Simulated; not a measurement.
System: In₂GaP₃ (ordered alloy on zincblende lattice), space group I-4m2, 6 atoms in the primitive cell, relaxed with r2SCAN; a = 4.059 Å, c = 17.367 Å (tetragonal axes). Run without spin-orbit coupling: PBE, built-in PAW set, 8×8×8 k mesh, 420 eV cutoff, Fermi-Dirac smearing of 0.02 eV. Run with it: PBE, built-in PAW set, 8×8×8 k mesh, 420 eV cutoff, Fermi-Dirac smearing of 0.02 eV. Neither carries moments.

Without spin-orbit coupling the direct gap is 0.78 eV at Γ.

Q: What does spin-orbit coupling change near the gap?

A: Without it a twofold level lies 0.148 eV above a single one. The coupling mixes them into three pairs, the lower two 0.047 and 0.199 eV under the top one. The vertical gap goes from 0.78 to 0.75 eV at Γ. The smallest gap over all k points computed narrows from 0.78 eV (valence top at Γ, conduction bottom at Γ) to 0.75 eV.

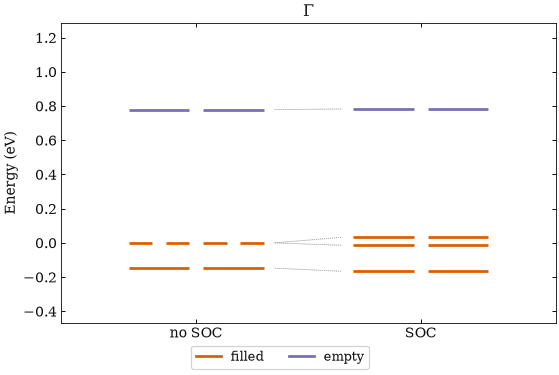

Levels at Γ, each bar one state with spin counted. Zero is the valence top without spin-orbit coupling, and the two sets are aligned on the mean of the six top valence states at Γ.

LDA, GGA and most meta-GGA functionals understate gaps. The cell was built by a generator and needn't be a form met in nature.

Run times: of two timed runs behind this (inputs of 6 atoms), the shorter took 12 s of wall time and the longer 47 s, on 4 threads of Intel Xeon Platinum 8259CL (Skylake/Cascade Lake). Of these: PBE band structure, 12 s. The hosts were shared with other jobs. The program was a development build.
